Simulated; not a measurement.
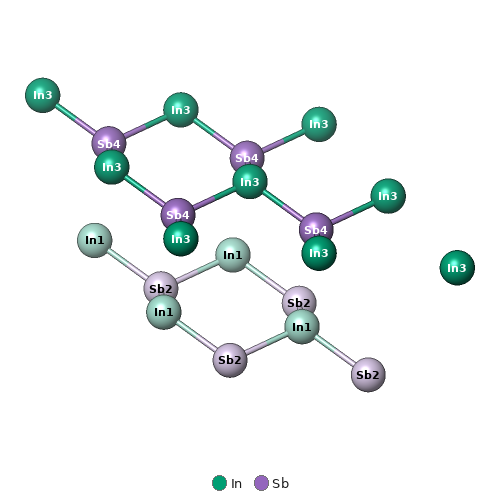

Two computed energy maps of cells of InSb. The picture above is the structure of the first map (first grid point; the lower layer is drawn fainter).

Map 1

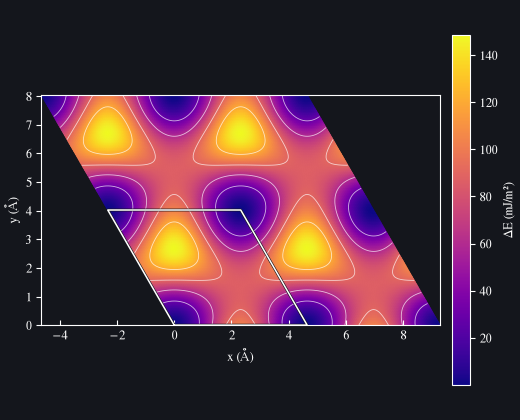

A bilayer of two InSb sheets of the honeycomb type (4 atoms in the cell). The upper layer of a bilayer is slid over the lower one; relaxed at each slide: nothing; the origin of the map has Sb4 above In1; the distance between the facing planes is held at 3.85 Å. Places are given modulo a cell vector. The map is drawn in real space over the plane of the slide. The grid has 9 × 9 points; 19 points were computed and 62 follow by symmetry. Energies: mJ/m², counted from the lowest grid point. At a held distance the lowest stacking need not be the one that binds best once the distance relaxes. This map comes from DFT PBE+D3(BJ), scalar-relativistic, plane waves, PAW. Settings: cutoff 420 eV, k-mesh 6×6×1, gaussian smearing 0.05 eV, no spin polarisation.

The picture shows a smooth colour map with a few white contour lines, the outline of one cell of the 2 × 2 shown. Between grid points the surface is interpolated.

Map 2

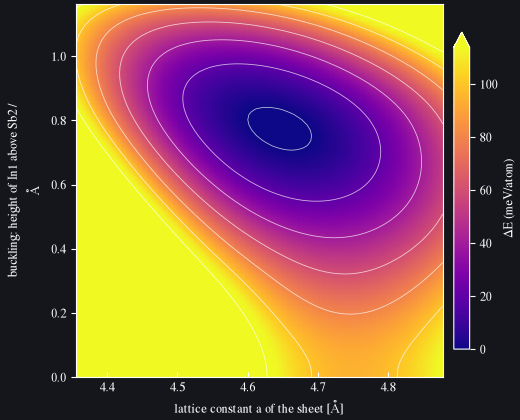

A two-dimensional sheet of InSb of the honeycomb type (2 atoms in the cell). 
- The lattice constant and the buckling of a sheet are varied, nothing relaxed.
- The first coordinate is: lattice constant a of the sheet (both vectors scaled alike); the second: buckling: height of In1 above Sb2.
- The grid has 8 × 8 points.
- Points are written as (first, second).
- All energies are given in meV/atom relative to the lowest grid point.
- The calculation used DFT PBE+D3(BJ), scalar-relativistic, plane waves, PAW. Settings: cutoff 420 eV, k-mesh 9×9×1, gaussian smearing 0.02 eV, no spin polarisation.

Drawn: a smooth colour map with a few white contour lines, one colour for all values above the top of the scale. Between grid points the surface is interpolated.

**Summarise the maps one by one.**

Map 1: The lowest grid point is at (0/9, 0/9) of the cell vectors. The highest grid point, (3/9, 6/9) of the cell vectors, lies 149 mJ/m² above the lowest. On the interpolated surface the easiest way out of the lowest well to its copy in the next cell or period passes a barrier of about 87 mJ/m². Facing atoms of the upper layer at the lowest point: Sb above In; at the highest: Sb above Sb of a deeper plane, the In behind them above In.
Map 2: The lowest grid point is at (4.654 Å, 0.830 Å). No other kind of well shows on this grid. The highest grid point, (4.355 Å, 0.000 Å), lies 422 meV/atom above the lowest. Round the minimum the valley is somewhat tilted: raising the first coordinate shifts the best value of the second coordinate downwards (coupling k₁₂/√(k₁₁k₂₂) about 0.4).

PAW datasets: the set soft_1.

Of two timed runs behind this (inputs of 2 to 4 atoms), the shorter took 5.7 min of wall time and the longer 16 min, on one thread of Arm Neoverse V2 or Intel Xeon Platinum 8488C (Sapphire Rapids). Launch command: `dft run input.yaml --threads 1 --pin off --max-ram 3072MiB --backend cpu --events-out ev --progress --plain --runs-dir out`. The hosts were shared, and the program was a development build.
